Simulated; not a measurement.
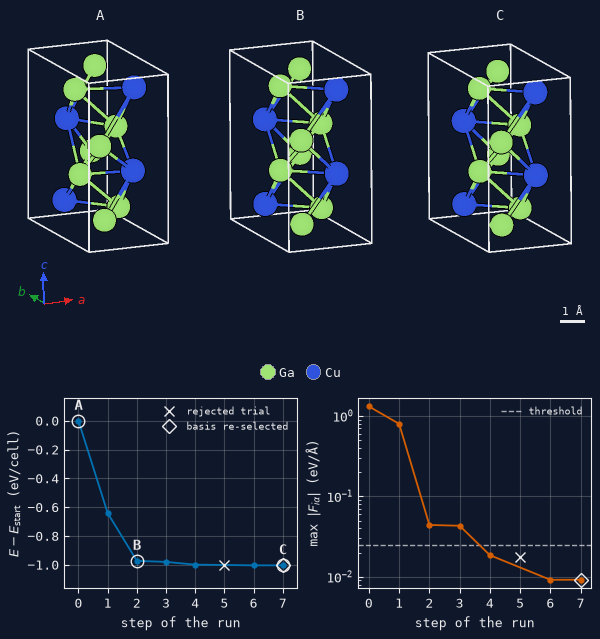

Frames of a relaxation of crystalline Ga$_{2}$Cu (a generated structure, set up in P1) (coarse preliminary run), marked on the history of the run. Style: ball-and-stick. Shown: the cell of the calculation, slightly off an axis.

Level of theory: DFT PBE, scalar-relativistic, plane waves, PAW. Set-up: plane-wave cutoff 420 eV; k-point mesh 6 × 4 × 4; occupations gaussian; smearing width 0.2 eV; no spin polarisation; cell and atoms relaxed; force threshold 0.025 eV/Å; at most 60 steps.

Question: Describe the path.

Answer: Over 5 accepted moves (7 points after the start) the energy falls by 1.003 eV per cell of the calculation. The largest force component goes from 1.3 to 0.0092 eV/Å. The pressure goes from 3.90 to −0.05 GPa. The line search rejected the trial step at point 5 of the run, counted from 0. The SCF was repeated once at an unchanged geometry on a basis and grid sized afresh for the cell, which shifted the energy by 0.1 meV per cell of the calculation at most. The largest move relative to the cell is that of a Ga atom, 0.30 Å roughly along [1 1 1]. Largest moves by element: Ga 0.30 Å, Cu 0.20 Å. The drawn cell changes as follows: a 3.724 → 3.877 Å (+4.1 %), b 6.830 → 6.714 Å (−1.7 %), c 7.544 → 7.416 Å (−1.7 %), β 89.3° → 90.0°, γ 89.9° → 90.0°; the volume changes by +0.6 %. Some distances before and after: Cu–Ga 3.178 → 2.795 Å, Cu–Ga 2.268 → 2.572 Å, Cu–Ga 2.842 → 2.557 Å, Ga–Ga 2.957 → 2.685 Å. Bond angles that change, for instance: Cu–Ga–Cu 124.9° → 106.3°, Cu–Ga–Cu 132.6° → 147.7°, Cu–Ga–Cu 135.0° → 147.7°. Within 0.06 Å the space group is P1 at the start and Pmmn at the end; at a tighter tolerance it can be lower. Energy changes below include the shifts from bases selected anew. From step 0 to 2: a Ga atom moves most (0.31 Å), volume +1.0 %, energy −0.972 eV per cell of the calculation. From step 2 to 7: a Ga atom moves most (0.04 Å), volume −0.4 %, energy −31.2 meV per cell of the calculation.

```
step  E − E(0), meV/atom  largest force component, eV/Å  pressure, GPa  volume, Å³/atom                      note
   0                0.00                         1.3109           3.90           15.989                          
   1              -53.34                         0.7960           2.18           15.914                          
   2              -81.01                         0.0440          -0.15           16.147                          
   3              -81.61                         0.0430           0.08           16.029                          
   4              -83.19                         0.0185          -0.07           16.084                          
   5              -83.16                         0.0176           0.13           16.063                  rejected
   6              -83.60                         0.0092          -0.05           16.085                          
   7              -83.61                         0.0092          -0.05           16.085  same geometry, new basis
```

Run time: the PBE cell relaxation behind this (12 atoms in its input) took 4.7 min of wall time on 4 threads of Intel Xeon Platinum 8259CL (Skylake/Cascade Lake), with a peak memory of 1.3 GiB. Command: `dft run input.yaml --threads 4 --pin off --max-ram 8192MiB --backend cpu --events-out ev --progress --plain --runs-dir out`. The host was shared, and the program was a development build.
